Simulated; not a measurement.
## Run report: LuPd$_{3}$, geometry relaxation (part 1 of 2)

The run: geometry relaxation of LuPd$_{3}$ (4 atoms in the cell). Method and program: DFT PBE, scalar-relativistic, plane waves, PAW, no spin polarisation.

The structure was built on a prototype by a generator; it need not be a known phase. Figures and captions count atoms from 1; the log counts them from 0 in places.

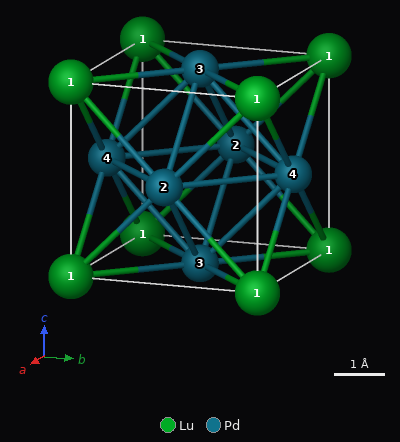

**Figure 1.** The structure as given in the input (ball-and-stick view of the cell of the calculation, seen slightly off an axis; atoms are numbered from 1 in the order of the input). An atom can appear more than once, as a periodic image. Near neighbours in the periodic cell (some may lie outside the picture): Lu has 12 Pd at 2.86 Å; Pd has 4 Lu at 2.86 Å and 8 Pd at 2.86 Å.

Input file:
```yaml
crystal:
  lattice:
    - [4.04238308, 0.0, 0.0]
    - [0.0, 4.04238308, 0.0]
    - [0.0, 0.0, 4.04238308]
  atoms:
    - { symbol: Lu, position: [0.0, 0.0, 0.0] }
    - { symbol: Pd, position: [0.0, 0.5, 0.5] }
    - { symbol: Pd, position: [0.5, 0.5, 0.0] }
    - { symbol: Pd, position: [0.5, 0.0, 0.5] }
basis:
  ecutwfc: 420
kpoints:
  mp_grid: { grid: [8, 8, 8] }
hamiltonian:
  xc: pbe
scf:
  occupations: { method: gaussian, width: 0.05 }
output:
  forces: true
  stress: true
  eigenvalues: true
relax:
  adjacent_minimum: "off"
  f_tol: 0.005
  max_steps: 80
  cell: { stress_tol: 0.05 }
```

Launch command:
```bash
dft run input.yaml --threads 8 --pin off --max-ram 14336MiB --backend cpu --events-out ev --progress --plain --runs-dir out
```

What the program printed:
```
Engine: dft, aarch64-unknown-linux-gnu
Pseudopotentials: kind: paw
Pseudopotential: Lu, paw, valence charge 25, recommended cutoff 420 eV (normal), Lu.paw
Pseudopotential: Pd, paw, valence charge 18, recommended cutoff 420 eV (normal), Pd.paw
Functional definition: PBE
  parameter kappa = 0.804
  parameter beta = 0.06672455060314922
  exchange = pbe_x(kappa = kappa, mu = beta*pi^2/3)
  correlation = pbe_c(beta = beta)
Crystal: 4 atoms, lattice volume = 66.056 Å³
Basis set: ecut = 420 eV, 1309 PW (Γ), exchange–correlation on 60×60×60 points (8 copies of the dense FFT grid, shifted against one another)
Bands: 48, of which v1, the nominal top of the filled ones, is band 40 counted from 1 (39 counted from 0)
Symmetry: 48 space group operations
Space group: Pm-3m (ITA 221), of the structure as read, at distance tolerance 4.0e-5 Å
k-points: 35 of 512
Non-local potential: Lu, projectors of the file, l = 0: 3, l = 1: 2, l = 2: 2, l = 3: 3
Non-local potential: Pd, projectors of the file, l = 0: 2, l = 1: 2, l = 2: 2, l = 3: 1
PAW form: soft (Blöchl's): semilocal exchange-correlation on the pseudo side does not see the compensation charge
PAW one-centre angular grid: Lu, 590 points (default); XC on 64 Gauss nodes
PAW one-centre angular grid: Pd, 590 points (default); XC on 64 Gauss nodes
Initial density: superposition of atomic densities (neutral atoms: chi_scale 0, normalization atom), corrected by the library's trained network
Initial wavefunctions: pseudopotential atomic-orbital guess
Functional: x = pbe(κ = 0.804, μ = 0.2195149727645171), c = pbe(β = 0.06672455060314922)
SCF iter   1: F=—  HF=-35654.466621 eV  |F-HF|=—  |Δ(HF+E_count)|=         —  Δρ=3.23e-3  dr2=6.07e-3  ethr=1.77e-3  ⟨swp⟩=6.6  Hψ=7051  notcnv=0  defer=1
preconditioner: auto → Kerker (q_TF=auto, 2.811 Å⁻¹)  [metal: Δε(μ)=0.014 eV  Ē_g=10.613 eV  σ=0.050 eV  W_gap=0.15  n_scr=26 (ndim 8)  ℏωp=33.3 eV  f_vac=0.000  D(μ)=2.24/eV (n_scr^D=18)]
SCF iter   2: F=—  HF=-35654.461339 eV  |F-HF|=—  |Δ(HF+E_count)|=   5.28e-3  Δρ=1.55e-3  dr2=1.38e-3  ethr=7.69e-6  ⟨swp⟩=3.1  Hψ=4510  notcnv=0  defer=31
SCF iter   3: F=—  HF=-35654.461478 eV  |F-HF|=—  |Δ(HF+E_count)|=   1.40e-4  Δρ=8.46e-4  dr2=3.55e-4  ethr=1.75e-6  ⟨swp⟩=2.8  Hψ=3085  notcnv=0  defer=31
SCF iter   4: F=—  HF=-35654.461186 eV  |F-HF|=—  |Δ(HF+E_count)|=   2.93e-4  Δρ=3.14e-4  dr2=6.24e-5  ethr=4.50e-7  ⟨swp⟩=3.0  Hψ=3280  notcnv=0  defer=31
SCF iter   5: F=—  HF=-35654.461193 eV  |F-HF|=—  |Δ(HF+E_count)|=   6.74e-6  Δρ=9.41e-5  dr2=9.00e-6  ethr=7.90e-8  ⟨swp⟩=2.1  Hψ=2850  notcnv=0  defer=31
SCF iter   6: F=—  HF=-35654.461191 eV  |F-HF|=—  |Δ(HF+E_count)|=   2.00e-6  Δρ=2.86e-5  dr2=1.07e-6  ethr=1.14e-8  ⟨swp⟩=2.0  Hψ=2671  notcnv=0  defer=31
SCF iter   7: F=—  HF=-35654.461190 eV  |F-HF|=—  |Δ(HF+E_count)|=   1.91e-7  Δρ=7.98e-6  dr2=5.08e-8  ethr=1.27e-10  ⟨swp⟩=10.1  Hψ=11041  notcnv=0
SCF iter   8: F=-35654.461190 eV  HF=-35654.461190 eV  |F-HF|=8.00e-9  |Δ(HF+E_count)|=   1.21e-8  Δρ=2.74e-6  dr2=3.98e-9  ethr=6.43e-11  ⟨swp⟩=5.3  Hψ=6907  notcnv=0
SCF 1 converged in 8 iterations: F = -35654.461190 eV  dr2 = 3.98e-9
  greatest PAW one-centre occupation: 0.999 electrons in one spin orbital (limit 2), on the Pd atom at site 3 (counted from 0), in its partial waves of l = 0
relax step   1: F+E_penalty+E_count = -35654.46119041 eV  Δ(F+E_penalty+E_count) = +0.000e0 eV  max|allowed force component| = 5.680e-29 eV/Å  Δτ_max = 0.0000 Å  P = +4.939 GPa  Ω = 66.056 Å³  (8 SCF iters, dr2 threshold 1.00e-7 eV, accepted)
Crystal: 4 atoms, lattice volume = 71.530 Å³
Basis set: ecut = 420 eV, 1365 PW (Γ), exchange–correlation on 60×60×60 points (8 copies of the dense FFT grid, shifted against one another)
Initial density: handed on by an earlier stage of this run
Initial wavefunctions: those handed on with the density
iter 1 solved again at ethr=9.60e-4 eV; its pass at ethr=3.10e-3 eV (dr2=7.58e-1 eV) is discarded
SCF iter   1: F=—  HF=-35654.586882 eV  |F-HF|=—  |Δ(HF+E_count)|=         —  Δρ=2.35e-2  dr2=7.63e-1  ethr=9.60e-4  ⟨swp⟩=1.9  Hψ=10796  notcnv=0
preconditioner: auto → Resta (q_TF=auto, 2.774 Å⁻¹)  ε∞=10.8  [insulator: Δε(μ)=0.144 eV  Ē_g=10.219 eV  σ=0.050 eV  W_gap=0.70  n_scr=26 (ndim 8)  ℏωp=32.0 eV  f_vac=0.000  D(μ)=2.61/eV (n_scr^D=18)  ε∞_Penn≈10.8]
SCF iter   2: F=—  HF=-35654.473718 eV  |F-HF|=—  |Δ(HF+E_count)|=   1.13e-1  Δρ=1.18e-2  dr2=2.34e-1  ethr=9.60e-4  ⟨swp⟩=2.9  Hψ=2229  notcnv=0
SCF iter   3: F=—  HF=-35654.445399 eV  |F-HF|=—  |Δ(HF+E_count)|=   2.83e-2  Δρ=6.04e-3  dr2=2.19e-2  ethr=2.97e-4  ⟨swp⟩=3.2  Hψ=3208  notcnv=0  defer=76
SCF iter   4: F=—  HF=-35654.437969 eV  |F-HF|=—  |Δ(HF+E_count)|=   7.43e-3  Δρ=2.92e-3  dr2=4.16e-3  ethr=2.77e-5  ⟨swp⟩=3.0  Hψ=4342  notcnv=0  defer=76
SCF iter   5: F=—  HF=-35654.436234 eV  |F-HF|=—  |Δ(HF+E_count)|=   1.74e-3  Δρ=2.25e-3  dr2=5.47e-3  ethr=5.27e-6  ⟨swp⟩=3.3  Hψ=4305  notcnv=0  defer=76
SCF iter   6: F=—  HF=-35654.435266 eV  |F-HF|=—  |Δ(HF+E_count)|=   9.68e-4  Δρ=3.11e-4  dr2=1.03e-4  ethr=5.27e-6  ⟨swp⟩=2.2  Hψ=2498  notcnv=0  defer=76
SCF iter   7: F=—  HF=-35654.435312 eV  |F-HF|=—  |Δ(HF+E_count)|=   4.53e-5  Δρ=2.02e-4  dr2=2.01e-5  ethr=1.30e-7  ⟨swp⟩=2.9  Hψ=3628  notcnv=0  defer=76
SCF iter   8: F=—  HF=-35654.435306 eV  |F-HF|=—  |Δ(HF+E_count)|=   5.87e-6  Δρ=3.19e-5  dr2=8.87e-7  ethr=2.54e-8  ⟨swp⟩=2.7  Hψ=3391  notcnv=0  defer=76
SCF iter   9: F=-35654.435305 eV  HF=-35654.435306 eV  |F-HF|=3.26e-7  |Δ(HF+E_count)|=   2.46e-7  Δρ=1.79e-5  dr2=3.62e-7  ethr=5.06e-10  ⟨swp⟩=13.4  Hψ=10230  notcnv=0
SCF 2 converged in 9 iterations: F = -35654.435305 eV  dr2 = 3.62e-7
  greatest PAW one-centre occupation: 0.999 electrons in one spin orbital (limit 2), on the Pd atom at site 1 (counted from 0), in its partial waves of l = 0
relax step   2: F+E_penalty+E_count = -35654.43530523 eV  Δ(F+E_penalty+E_count) = +2.589e-2 eV  max|allowed force component| = 1.315e-29 eV/Å  Δτ_max = 0.0000 Å  P = -5.472 GPa  Ω = 71.530 Å³  energy of the carried Pulay correction = -2.379e-3 eV  (9 SCF iters, dr2 threshold 4.00e-7 eV, rejected (line search))
Crystal: 4 atoms, lattice volume = 68.544 Å³
Basis set: ecut = 420 eV, 1357 PW (Γ), exchange–correlation on 60×60×60 points (8 copies of the dense FFT grid, shifted against one another)
iter 1 solved again at ethr=2.74e-4 eV; its pass at ethr=3.10e-3 eV (dr2=2.16e-1 eV) is discarded
SCF iter   1: F=—  HF=-35654.534253 eV  |F-HF|=—  |Δ(HF+E_count)|=         —  Δρ=1.29e-2  dr2=2.16e-1  ethr=2.74e-4  ⟨swp⟩=2.4  Hψ=10743  notcnv=0
preconditioner: auto → Kerker (q_TF=auto, 2.794 Å⁻¹)  [metal: Δε(μ)=0.045 eV  Ē_g=10.419 eV  σ=0.050 eV  W_gap=0.46  n_scr=26 (ndim 8)  ℏωp=32.7 eV  f_vac=0.000  D(μ)=2.81/eV (n_scr^D=26)]
SCF iter   2: F=—  HF=-35654.509025 eV  |F-HF|=—  |Δ(HF+E_count)|=   2.52e-2  Δρ=7.47e-3  dr2=8.48e-2  ethr=2.73e-4  ⟨swp⟩=2.5  Hψ=2084  notcnv=0
SCF iter   3: F=—  HF=-35654.499310 eV  |F-HF|=—  |Δ(HF+E_count)|=   9.72e-3  Δρ=3.21e-3  dr2=7.61e-3  ethr=1.07e-4  ⟨swp⟩=2.5  Hψ=2915  notcnv=0
SCF iter   4: F=—  HF=-35654.494621 eV  |F-HF|=—  |Δ(HF+E_count)|=   4.69e-3  Δρ=2.15e-3  dr2=2.97e-3  ethr=9.64e-6  ⟨swp⟩=3.0  Hψ=3696  notcnv=0  defer=36
SCF iter   5: F=—  HF=-35654.494429 eV  |F-HF|=—  |Δ(HF+E_count)|=   1.92e-4  Δρ=2.44e-3  dr2=4.56e-3  ethr=3.76e-6  ⟨swp⟩=2.9  Hψ=3454  notcnv=0  defer=36
SCF iter   6: F=—  HF=-35654.493609 eV  |F-HF|=—  |Δ(HF+E_count)|=   8.20e-4  Δρ=1.77e-4  dr2=3.06e-5  ethr=3.76e-6  ⟨swp⟩=2.2  Hψ=2811  notcnv=0  defer=36
SCF iter   7: F=—  HF=-35654.493617 eV  |F-HF|=—  |Δ(HF+E_count)|=   8.60e-6  Δρ=1.29e-4  dr2=1.04e-5  ethr=3.88e-8  ⟨swp⟩=3.2  Hψ=3881  notcnv=0  defer=36
SCF iter   8: F=—  HF=-35654.493615 eV  |F-HF|=—  |Δ(HF+E_count)|=   2.38e-6  Δρ=1.75e-5  dr2=3.57e-7  ethr=1.32e-8  ⟨swp⟩=2.1  Hψ=2813  notcnv=0  defer=36
SCF iter   9: F=—  HF=-35654.493622 eV  |F-HF|=—  |Δ(HF+E_count)|=   7.34e-6  Δρ=1.10e-5  dr2=1.07e-7  ethr=4.52e-10  ⟨swp⟩=3.2  Hψ=3832  notcnv=0  defer=36
SCF iter  10: F=—  HF=-35654.493622 eV  |F-HF|=—  |Δ(HF+E_count)|=   1.80e-8  Δρ=1.78e-6  dr2=1.64e-9  ethr=1.35e-10  ⟨swp⟩=2.0  Hψ=2400  notcnv=0  defer=36
SCF iter  11: F=—  HF=-35654.493622 eV  |F-HF|=—  |Δ(HF+E_count)|=  2.11e-10  Δρ=5.25e-7  dr2=1.46e-10  ethr=2.07e-12  ⟨swp⟩=3.5  Hψ=4264  notcnv=0  defer=36
SCF iter  12: F=-35654.493622 eV  HF=-35654.493622 eV  |F-HF|=7.28e-12  |Δ(HF+E_count)|=  2.91e-11  Δρ=1.10e-7  dr2=1.15e-11  ethr=1.00e-12  ⟨swp⟩=11.7  Hψ=9867  notcnv=0
SCF 3 converged in 12 iterations: F = -35654.493622 eV  dr2 = 1.15e-11
relax step   3: F+E_penalty+E_count = -35654.49362237 eV  Δ(F+E_penalty+E_count) = -3.243e-2 eV  max|allowed force component| = 7.626e-30 eV/Å  Δτ_max = 0.0000 Å  P = -0.425 GPa  Ω = 68.544 Å³  energy of the carried Pulay correction = -1.105e-3 eV  (12 SCF iters, accepted)
Crystal: 4 atoms, lattice volume = 68.340 Å³
iter 1 solved again at ethr=1.36e-6 eV; its pass at ethr=3.10e-3 eV (dr2=1.07e-3 eV) is discarded
SCF iter   1: F=—  HF=-35654.494172 eV  |F-HF|=—  |Δ(HF+E_count)|=         —  Δρ=9.51e-4  dr2=1.18e-3  ethr=1.36e-6  ⟨swp⟩=2.0  Hψ=7105  notcnv=0
preconditioner: auto → Kerker (q_TF=auto, 2.795 Å⁻¹)  [metal: Δε(μ)=0.013 eV  Ē_g=10.435 eV  σ=0.050 eV  W_gap=0.15  n_scr=26 (ndim 8)  ℏωp=32.7 eV  f_vac=0.000  D(μ)=2.41/eV (n_scr^D=18)]
SCF iter   2: F=—  HF=-35654.494041 eV  |F-HF|=—  |Δ(HF+E_count)|=   1.31e-4  Δρ=5.21e-4  dr2=4.21e-4  ethr=1.36e-6  ⟨swp⟩=1.0  Hψ=1680  notcnv=0
SCF iter   3: F=—  HF=-35654.493992 eV  |F-HF|=—  |Δ(HF+E_count)|=   4.95e-5  Δρ=2.06e-4  dr2=3.21e-5  ethr=5.33e-7  ⟨swp⟩=2.0  Hψ=2416  notcnv=0
SCF iter   4: F=—  HF=-35654.494006 eV  |F-HF|=—  |Δ(HF+E_count)|=   1.37e-5  Δρ=1.42e-4  dr2=1.26e-5  ethr=4.06e-8  ⟨swp⟩=3.0  Hψ=3143  notcnv=0
SCF iter   5: F=—  HF=-35654.494003 eV  |F-HF|=—  |Δ(HF+E_count)|=   2.54e-6  Δρ=1.25e-4  dr2=1.37e-5  ethr=1.60e-8  ⟨swp⟩=3.1  Hψ=3489  notcnv=0
SCF iter   6: F=—  HF=-35654.494001 eV  |F-HF|=—  |Δ(HF+E_count)|=   2.48e-6  Δρ=1.90e-5  dr2=4.97e-7  ethr=1.60e-8  ⟨swp⟩=2.4  Hψ=2949  notcnv=0
SCF iter   7: F=-35654.494001 eV  HF=-35654.494001 eV  |F-HF|=1.13e-8  |Δ(HF+E_count)|=   1.34e-7  Δρ=4.71e-6  dr2=2.11e-8  ethr=5.06e-10  ⟨swp⟩=8.4  Hψ=9310  notcnv=0
SCF 4 converged in 7 iterations: F = -35654.494001 eV  dr2 = 2.11e-8
relax step   4: F+E_penalty+E_count = -35654.49400050 eV  Δ(F+E_penalty+E_count) = -3.781e-4 eV  max|allowed force component| = 7.626e-29 eV/Å  Δτ_max = 0.0000 Å  P = -0.029 GPa  Ω = 68.340 Å³  energy of the carried Pulay correction = -1.016e-3 eV  (7 SCF iters, dr2 threshold 4.00e-7 eV, accepted)
Initial wavefunctions: pseudopotential atomic-orbital guess (no wavefunctions were taken with the density)
iter 1 solved again at ethr=2.64e-8 eV; its pass at ethr=3.10e-3 eV (dr2=2.08e-5 eV) is discarded
SCF iter   1: F=—  HF=-35654.494791 eV  |F-HF|=—  |Δ(HF+E_count)|=         —  Δρ=2.52e-4  dr2=1.33e-6  ethr=2.64e-8  ⟨swp⟩=5.0  Hψ=14228  notcnv=0
preconditioner: auto → Kerker (q_TF=auto, 2.795 Å⁻¹)  [metal: Δε(μ)=0.013 eV  Ē_g=10.435 eV  σ=0.050 eV  W_gap=0.15  n_scr=26 (ndim 8)  ℏωp=32.7 eV  f_vac=0.000  D(μ)=2.39/eV (n_scr^D=18)]
SCF iter   2: F=—  HF=-35654.494921 eV  |F-HF|=—  |Δ(HF+E_count)|=   1.30e-4  Δρ=1.30e-4  dr2=5.70e-7  ethr=1.69e-9  ⟨swp⟩=2.4  Hψ=3353  notcnv=0
SCF iter   3: F=—  HF=-35654.494949 eV  |F-HF|=—  |Δ(HF+E_count)|=   2.79e-5  Δρ=6.13e-5  dr2=8.95e-8  ethr=7.22e-10  ⟨swp⟩=2.3  Hψ=2858  notcnv=0
SCF iter   4: F=—  HF=-35654.494957 eV  |F-HF|=—  |Δ(HF+E_count)|=   8.06e-6  Δρ=4.06e-6  dr2=7.46e-9  ethr=1.13e-10  ⟨swp⟩=2.3  Hψ=3165  notcnv=0
SCF iter   5: F=—  HF=-35654.494957 eV  |F-HF|=—  |Δ(HF+E_count)|=   1.04e-8  Δρ=1.13e-6  dr2=1.46e-9  ethr=9.44e-12  ⟨swp⟩=2.6  Hψ=3051  notcnv=0
SCF iter   6: F=—  HF=-35654.494957 eV  |F-HF|=—  |Δ(HF+E_count)|=  8.00e-11  Δρ=4.45e-7  dr2=7.55e-11  ethr=1.85e-12  ⟨swp⟩=2.4  Hψ=2937  notcnv=0
SCF iter   7: F=-35654.494957 eV  HF=-35654.494957 eV  |F-HF|=2.91e-11  |Δ(HF+E_count)|=  1.46e-10  Δρ=1.10e-7  dr2=1.47e-11  ethr=1.00e-12  ⟨swp⟩=6.0  Hψ=8101  notcnv=0
SCF 5 converged in 7 iterations: F = -35654.494957 eV  dr2 = 1.47e-11
relax step   5: F+E_penalty+E_count = -35654.49495664 eV  Δ(F+E_penalty+E_count) = -9.561e-4 eV  max|allowed force component| = 1.033e-28 eV/Å  Δτ_max = 0.0000 Å  P = -0.039 GPa  Ω = 68.340 Å³  stress off target by 3.94e-2 GPa  SCF on the basis re-selected at this cell (its energy is not comparable with the rows above)  (7 SCF iters)
```

Time and hardware: the PBE cell relaxation behind this (4 atoms in its input) needed 6.5 s of wall time on 8 threads of Arm Neoverse V2, with a peak memory of 0.53 GiB. The host was shared, and the program was a development build.
